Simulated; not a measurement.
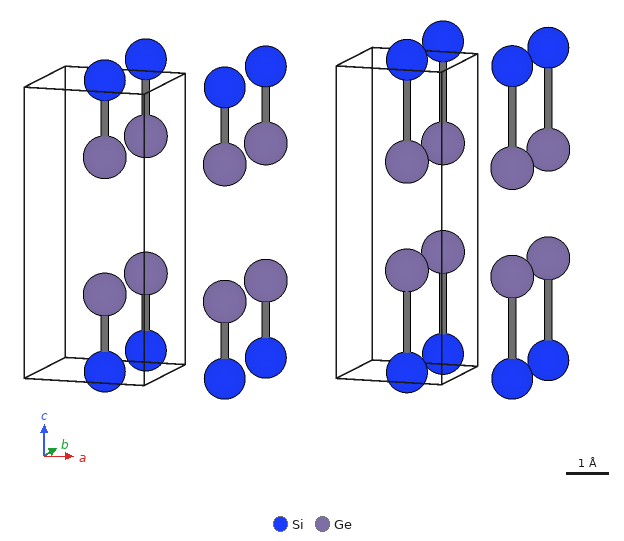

Two geometries of a crystal of SiGe$_{2}$ (a generated structure, set up in P4/mmm) (coarse preliminary run), drawn at one scale. One is the start of a relaxation, the other its converged end. A ball-and-stick model of the cell of the calculation, repeated 2 × 2 × 1 with one cell outlined, seen slightly off an axis.

Method: DFT PBE, scalar-relativistic, plane waves, PAW. (plane-wave cutoff 420 eV; k-point mesh 6 × 6 × 4; occupations gaussian; smearing width 0.1 eV; no spin polarisation; cell and atoms relaxed; force threshold 0.04 eV/Å; at most 70 steps)

Q: Which one is relaxed?

A: The right one is the relaxed one. After 5 accepted moves (7 points after the start) the energy has fallen by 5.062 eV per cell of the calculation. The largest force component goes from 11 to 0.006 eV/Å. Pressure: 27.42 GPa at the start and 0.13 GPa at the end. The line search rejected the trial step at point 4 of the run, counted from 0. The SCF was repeated once at an unchanged geometry on a basis and grid sized afresh for the cell, which shifted the energy by 1.0 meV per cell of the calculation at most. The largest moves relative to the cell, 0.48 Å, are those of Ge atoms. Si stays in place. The volume changes by −17.3 %, with a = b 3.073 → 2.698 Å (−12.2 %), c 7.169 → 7.692 Å (+7.3 %). Among the contacts that change: Ge–Si 1.895 → 2.509 Å, Si–Si 3.073 → 2.698 Å. The space group stays P4/mmm (No. 123). Cost: 20 s on 1 thread of Arm Neoverse V1, on a shared host, peak memory 0.35 GiB.
